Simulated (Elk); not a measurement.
## Density-of-states calculation of Ba

System: Ba (2 atoms in the cell).
Method: DFT, PBE, all-electron APW+lo, core hole, Dirac cores, scalar-relativistic bands, no spin polarisation (Elk 11.2.3 (patched build)).

The structure was built on a prototype by a generator; it need not be a known phase. It belongs to a series of runs on one base structure; here: hole of 1 electron in 3p1/2 of atom 1 (Ba).

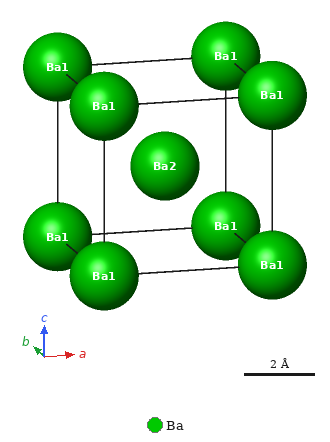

*The structure as given in the input (spheres-only view of the cell of the calculation, seen slightly off an axis; atoms are numbered from 1 in the order of the input).*

**Input file (elk.in)**
```
tasks
  0
  10

xctype
  20

rgkmax
  7.0

gmaxvr
  12.0

lmaxapw
  8

lmaxo
  6

lmaxi
  3

nrmtscf
  1.5

nempty
  10

epspot
  1e-06

epsengy
  1e-05

maxscl
  120

lradstp
  4

swidth
  0.003

sppath
  './'

avec
  9.49586403161 0.00000000000 0.00000000000
  0.00000000000 9.49586403161 0.00000000000
  0.00000000000 0.00000000000 9.49586403161

atoms
  2
  'Ba_h1.in'
  1
  0.000000000000 0.000000000000 0.000000000000   0.000 0.000 0.000
  'Ba.in'
  1
  0.500000000000 0.500000000000 0.500000000000   0.000 0.000 0.000

ngridk
  5 5 5

wplot
  150 100 1
  -0.45 0.75
```

Launched with:
```bash
OMP_NUM_THREADS=1 elk
```

**Standard output**
```
┌─────────────────────────────────┐
│ Elk code version 11.2.3 started │
└─────────────────────────────────┘

Info(readinput): the functional depends on the density's gradient
 twice the muffin-tin radial points are taken where nrmtscf is not given

┌──────────────────┐
│ Current task : 0 │
└──────────────────┘

┌───────────────────┐
│ Current task : 10 │
└───────────────────┘

Info(writedos):
 Total density of states written to TDOS.OUT

 Partial density of states written to PDOS_Sss_Aaaaa.OUT
 for all species and atoms

 Spin-quantisation axis :    0.000000000       0.000000000       1.000000000

 Eigenvalues of a random matrix symmetrised with the site
 symmetries in the Yₗₘ basis written to ELMIREP.OUT for all
 species and atoms. Degenerate eigenvalues correspond to
 irreducible representations of each site symmetry group

 Interstitial density of states written to IDOS.OUT

 Fermi energy is at zero in plots

 DOS units are states/Hartree/unit cell

┌──────────────────┐
│ Elk code stopped │
└──────────────────┘
```

**INFO.OUT (set-up, first and last loops)**
```
┌─────────────────────────┐
│ Elk code version 11.2.3 │
└─────────────────────────┘

All units are atomic (Hartree, Bohr, etc.)

┌─────────────────────────────────────────────────┐
│ Ground-state run starting from atomic densities │
└─────────────────────────────────────────────────┘

Lattice vectors :
   9.495864032       0.000000000       0.000000000
   0.000000000       9.495864032       0.000000000
   0.000000000       0.000000000       9.495864032

Reciprocal lattice vectors :
  0.6616759977       0.000000000       0.000000000
   0.000000000      0.6616759977       0.000000000
   0.000000000       0.000000000      0.6616759977

Unit cell volume      :    856.2556740
Brillouin zone volume :   0.2896917603

Muffin-tin inner radius fraction :   0.1000000000E-01

Nuclei treated as point charges

Species : 1 (Ba_h1)
 parameters loaded from : Ba_h1.in
 name : barium
 nuclear charge    :   -56.00000000
 electronic charge :    56.00000000
 atomic mass :    250331.8071
 muffin-tin radius :    3.080000000
 number of radial points in muffin-tin :   1049
 inner part over the whole radius :   0.9624698899E-02
 number on inner part of muffin-tin    :    757
 approximate nuclear radius :   0.9171481901E-04
 number of mesh points to nuclear radius :    394
 atomic positions (lattice), magnetic fields (Cartesian) :
  1 :   0.00000000  0.00000000  0.00000000    0.00000000  0.00000000  0.00000000

Species : 2 (Ba)
 parameters loaded from : Ba.in
 name : barium
 nuclear charge    :   -56.00000000
 electronic charge :    56.00000000
 atomic mass :    250331.8071
 muffin-tin radius :    3.080000000
 number of radial points in muffin-tin :   1049
 inner part over the whole radius :   0.9624698899E-02
 number on inner part of muffin-tin    :    757
 approximate nuclear radius :   0.9171481901E-04
 number of mesh points to nuclear radius :    394
 atomic positions (lattice), magnetic fields (Cartesian) :
  1 :   0.50000000  0.50000000  0.50000000    0.00000000  0.00000000  0.00000000

Total number of atoms per unit cell :    2
Total muffin-tin volume :    244.7770827
 ratio of muffin-tin to unit cell volume :   0.2858691511

Spin treatment :
 spin-unpolarised

Number of Bravais lattice symmetries :   48
Number of crystal symmetries         :   48
Crystal has inversion symmetry
Real symmetric eigensolver will be used

k-point grid :      5     5     5
k-point offset :    0.000000000       0.000000000       0.000000000
k-point set is reduced with full crystal symmetry group
Total number of k-points :       10

Muffin-tin radius times maximum |G+k| :    7.000000000
 using average radius
Maximum |G+k| for APW functions       :    2.272727273
Maximum (1/2)|G+k|²                   :    2.582644628
Maximum |G| for potential and density :    12.00000000
Constant for pseudocharge density :    9
 order of it for each species :   16  16
 order of it for pair densities of each species (exact exchange by exxq0 0: 16) :   10  10
Radial integration step length :    4

G-vector grid sizes :     40    40    40
Number of G-vectors :    24885

Maximum angular momentum used for
 APW functions            :    8
 outer part of muffin-tin :    6
 inner part of muffin-tin :    3

Total nuclear charge    :   -112.0000000
Total core charge       :    71.00000000
Total valence charge    :    41.00000000
Total excess charge     :    0.000000000
Total electronic charge :    112.0000000

Effective Wigner radius, rₛ :    1.222078049

Number of empty states         :     20
Total number of valence states :     41
Total number of core states    :     72

Third-order local-orbitals added for an l without core states : T
Total number of local-orbitals :     64

Exchange-correlation functional :     20     0     0
 Perdew-Burke-Ernzerhof, Phys. Rev. Lett. 77, 3865 (1996)
 gradient requirement :    1
 generalised gradient approximation (GGA)

Smearing type :    3
 Fermi-Dirac
Smearing width :   0.3000000000E-02
Effective electronic temperature (K) :    947.3250744

Mixing type :    3
 Broyden mixing, J. Phys. A: Math. Gen. 17, L317 (1984)

Kohn-Sham potential initialised from atomic data

┌──────────────────────────────┐
│ Self-consistent loop started │
└──────────────────────────────┘

┌─────────────────┐
│ Loop number : 1 │
└─────────────────┘

Energies :
 Fermi                       :    -0.45149633820475E-01
 sum of occupied eigenvalues :     -10064.687750286
 electron kinetic            :      17387.330855241
 core electron kinetic       :      16774.260112971
 Coulomb                     :     -33220.735791287
 Coulomb potential           :     -26734.512257361
 nuclear-nuclear             :     -1201.8533605452
 electron-nuclear            :     -37320.753972249
 Hartree                     :      5301.8715415075
 Madelung                    :     -19853.479662606
 xc potential                :     -717.50634816547
 exchange                    :     -393.56133688738
 correlation                 :     -6.1949056232275
 electron entropic           :    -0.27371998669476E-01
 total energy                :     -16233.188550555

Charges :
 core                        :    71.00000000
 valence                     :    41.00000000
 interstitial                :   0.8135692294
 muffin-tins (core leakage)
  species : 1 (Ba_h1)
   atom 1                    :    57.66289102     ( -0.4884395608E-06)
  species : 2 (Ba)
   atom 1                    :    53.52353976     ( -0.1101710794E-06)
 total in muffin-tins        :    111.1864308
 total calculated charge     :    112.0000014
 total charge                :    112.0000000
 error                       :   0.1381211149E-05

┌─────────────────┐
│ Loop number : 2 │
└─────────────────┘

Energies :
 Fermi                       :    -0.25829499937593E-01
 sum of occupied eigenvalues :     -10062.982283232
 electron kinetic            :      17368.994665834
 core electron kinetic       :      16764.374433856
 Coulomb                     :     -33217.768737872
 Coulomb potential           :     -26740.383023811
 nuclear-nuclear             :     -1201.8533605452
 electron-nuclear            :     -37308.945380319
 Hartree                     :      5293.0300029924
 Madelung                    :     -19847.577225966
 xc potential                :     -691.59392525391
 exchange                    :     -393.28726723710
 correlation                 :     -6.1863388689361
 electron entropic           :    -0.27435013884157E-01
 total energy                :     -16248.275113158

Charges :
 core                        :    71.00000000
 valence                     :    41.00000000
 interstitial                :   0.9277590331
 muffin-tins (core leakage)
  species : 1 (Ba_h1)
   atom 1                    :    57.53755726     ( -0.4782067151E-06)
  species : 2 (Ba)
   atom 1                    :    53.53468371     ( -0.1109872514E-06)
 total in muffin-tins        :    111.0722410
 total calculated charge     :    111.9999945
 total charge                :    112.0000000
 error                       :   0.5526874617E-05

RMS change in Kohn-Sham potential (target) :    2.057358638     (  0.1000000000E-05)
Absolute change in total energy (target)   :    15.08656260     (  0.1000000000E-04)

[... loops left out ...]

┌──────────────────┐
│ Loop number : 23 │
└──────────────────┘

Energies :
 Fermi                       :     0.12529671322953
 sum of occupied eigenvalues :     -10050.682540021
 electron kinetic            :      17328.554362510
 core electron kinetic       :      16774.603126078
 Coulomb                     :     -33172.073902096
 Coulomb potential           :     -26864.407834291
 nuclear-nuclear             :     -1201.8533605452
 electron-nuclear            :     -37093.116368218
 Hartree                     :      5122.8958266676
 Madelung                    :     -19739.869984950
 xc potential                :     -514.82906823988
 exchange                    :     -388.19896986103
 correlation                 :     -6.0768503875897
 electron entropic           :    -0.73175021853053E-02
 total energy                :     -16237.802677336

Charges :
 core                        :    71.00000000
 valence                     :    41.00000000
 interstitial                :    4.077695205
 muffin-tins (core leakage)
  species : 1 (Ba_h1)
   atom 1                    :    53.88471370     ( -0.4410334284E-06)
  species : 2 (Ba)
   atom 1                    :    54.03759110     ( -0.1228729047E-06)
 total in muffin-tins        :    107.9223048
 total calculated charge     :    112.0000380
 total charge                :    112.0000000
 error                       :   0.3802490775E-04

RMS change in Kohn-Sham potential (target) :   0.1667244168E-06 (  0.1000000000E-05)
Absolute change in total energy (target)   :   0.4475999958E-05 (  0.1000000000E-04)

Convergence targets achieved

┌──────────────────┐
│ Loop number : 24 │
└──────────────────┘

Energies :
 Fermi                       :     0.12529665471080
 sum of occupied eigenvalues :     -10050.682546327
 electron kinetic            :      17328.554352497
 core electron kinetic       :      16774.603121807
 Coulomb                     :     -33172.073898131
 Coulomb potential           :     -26864.407844418
 nuclear-nuclear             :     -1201.8533605452
 electron-nuclear            :     -37093.116350673
 Hartree                     :      5122.8958130875
 Madelung                    :     -19739.869975922
 xc potential                :     -514.82905440638
 exchange                    :     -388.19896947326
 correlation                 :     -6.0768503888311
 electron entropic           :    -0.73174993812460E-02
 total energy                :     -16237.802682995

Charges :
 core                        :    71.00000000
 valence                     :    41.00000000
 interstitial                :    4.077695649
 muffin-tins (core leakage)
  species : 1 (Ba_h1)
   atom 1                    :    53.88471322     ( -0.4410330376E-06)
  species : 2 (Ba)
   atom 1                    :    54.03759113     ( -0.1228735726E-06)
 total in muffin-tins        :    107.9223044
 total calculated charge     :    112.0000380
 total charge                :    112.0000000
 error                       :   0.3802475285E-04

┌──────────────────────────────┐
│ Self-consistent loop stopped │
└──────────────────────────────┘

Wrote STATE.OUT
```

**File LINENGY.OUT**
```
Species : 1 (Ba_h1), atom : 1
 APW functions :
  l = 0, energy derivative = 0 :   0.1500000000
  l = 1, energy derivative = 0 :   0.1500000000
  l = 2, energy derivative = 0 :   0.1500000000
  l = 3, energy derivative = 0 :   0.1500000000
  l = 4, energy derivative = 0 :   0.1500000000
  l = 5, energy derivative = 0 :   0.1500000000
  l = 6, energy derivative = 0 :   0.1500000000
  l = 7, energy derivative = 0 :   0.1500000000
  l = 8, energy derivative = 0 :   0.1500000000
 local-orbital functions :
  l.o. = 1, l = 0, energy derivative = 0 :   0.1500000000
  l.o. = 1, l = 0, energy derivative = 1 :   0.1500000000
  l.o. = 2, l = 1, energy derivative = 0 :   0.1500000000
  l.o. = 2, l = 1, energy derivative = 1 :   0.1500000000
  l.o. = 3, l = 2, energy derivative = 0 :   0.1500000000
  l.o. = 3, l = 2, energy derivative = 1 :   0.1500000000
  l.o. = 4, l = 2, energy derivative = 0 :   0.1500000000
  l.o. = 4, l = 2, energy derivative = 0 :   -3.411025246
  l.o. = 5, l = 0, energy derivative = 0 :   0.1500000000
  l.o. = 5, l = 0, energy derivative = 0 :   -1.057875407
  l.o. = 6, l = 1, energy derivative = 0 :   0.1500000000
  l.o. = 6, l = 1, energy derivative = 0 :  -0.4667266819
  l.o. = 7, l = 3, energy derivative = 0 :   0.5000000000
  l.o. = 7, l = 3, energy derivative = 1 :   0.5000000000
  l.o. = 8, l = 3, energy derivative = 0 :   0.5000000000
  l.o. = 8, l = 3, energy derivative = 1 :   0.5000000000
  l.o. = 8, l = 3, energy derivative = 2 :   0.5000000000

Species : 2 (Ba), atom : 1
 APW functions :
  l = 0, energy derivative = 0 :   0.1500000000
  l = 1, energy derivative = 0 :   0.1500000000
  l = 2, energy derivative = 0 :   0.1500000000
  l = 3, energy derivative = 0 :   0.1500000000
  l = 4, energy derivative = 0 :   0.1500000000
  l = 5, energy derivative = 0 :   0.1500000000
  l = 6, energy derivative = 0 :   0.1500000000
  l = 7, energy derivative = 0 :   0.1500000000
  l = 8, energy derivative = 0 :   0.1500000000
 local-orbital functions :
  l.o. = 1, l = 0, energy derivative = 0 :   0.1500000000
  l.o. = 1, l = 0, energy derivative = 1 :   0.1500000000
  l.o. = 2, l = 1, energy derivative = 0 :   0.1500000000
  l.o. = 2, l = 1, energy derivative = 1 :   0.1500000000
  l.o. = 3, l = 2, energy derivative = 0 :   0.1500000000
  l.o. = 3, l = 2, energy derivative = 1 :   0.1500000000
  l.o. = 4, l = 2, energy derivative = 0 :   0.1500000000
  l.o. = 4, l = 2, energy derivative = 0 :   -2.984386469
  l.o. = 5, l = 0, energy derivative = 0 :   0.1500000000
  l.o. = 5, l = 0, energy derivative = 0 :  -0.9270802914
  l.o. = 6, l = 1, energy derivative = 0 :   0.1500000000
  l.o. = 6, l = 1, energy derivative = 0 :  -0.3610341839
  l.o. = 7, l = 3, energy derivative = 0 :   0.5000000000
  l.o. = 7, l = 3, energy derivative = 1 :   0.5000000000
  l.o. = 8, l = 3, energy derivative = 0 :   0.5000000000
  l.o. = 8, l = 3, energy derivative = 1 :   0.5000000000
  l.o. = 8, l = 3, energy derivative = 2 :   0.5000000000
```

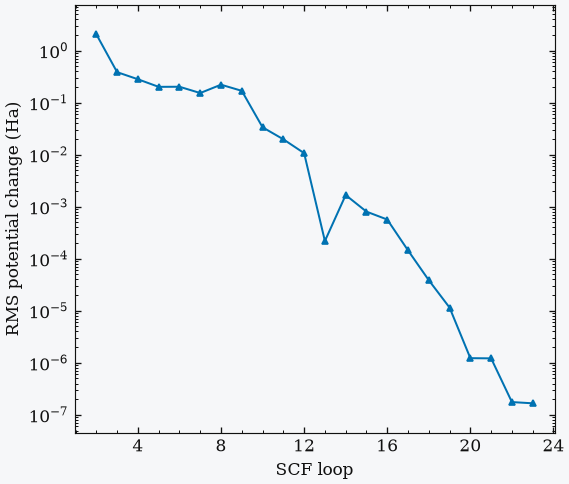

*Convergence of the self-consistent field: RMS potential change against the SCF loop.*

The residual comes down, with one marked jump up, by a factor of about 8, at step 14.

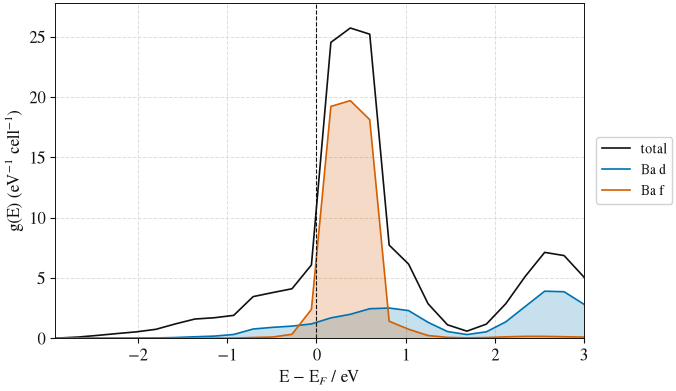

*Density of states (resolved by atom and angular momentum inside the muffin-tin spheres), with energies from the Fermi level.*

**Results in brief**

```csv
quantity,value
outcome,converged
space group (tolerance 0.01 Å),Im-3m (229)
total energy,−16237.802683 hartree
Fermi energy,0.125297 hartree
hardware,"1 thread of Arm Neoverse N1, 24 GiB of memory available, shared host"
wall time,28 s
peak memory,0.07 GiB
```
